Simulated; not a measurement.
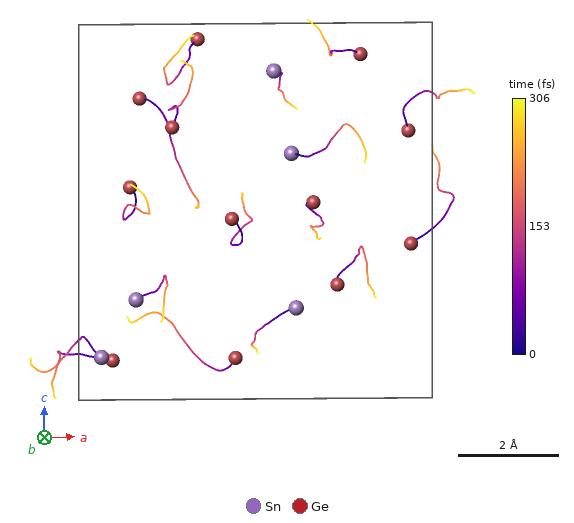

A Born-Oppenheimer molecular dynamics run of an amorphous cell of composition Sn$_{5}$Ge$_{12}$ (17 atoms in the cell), 306 fs long. Lines trace each atom's path, coloured by time; spheres stand at the starting positions. Seen along the b axis in the simulation cell.

Theory: DFT PBE, scalar-relativistic, plane waves, PAW. Settings: plane-wave cutoff 420 eV; k-point mesh 1 × 1 × 1; Fermi-Dirac smearing 0.259 eV; volume 0.96 times that of the reference cell; set temperature 3000 K; time step 3 fs.

**What do the traces tell about the motion?**

In the second half of the run the atoms are, in the root-mean-square, this far from where they began (common drift taken out): Ge 1.56 Å, Sn 1.52 Å. That is a large part of the typical shortest distance between atoms in the first frame, about 2.5 Å and still growing: the atoms leave their places as in a liquid. The mean temperature in the second half is 3300 K (standard deviation 350 K). The potential energy in the second half lies on average 68.0 meV per atom below the first frame. The mean pressure there is 6.6 GPa.

Limits of the set-up: the periodic images lie only 7.1 Å apart, so the values are limited by the cell's size.

The run took 5.3 min on 2 threads of Arm Neoverse V2, on a shared host, peak memory 0.66 GiB.
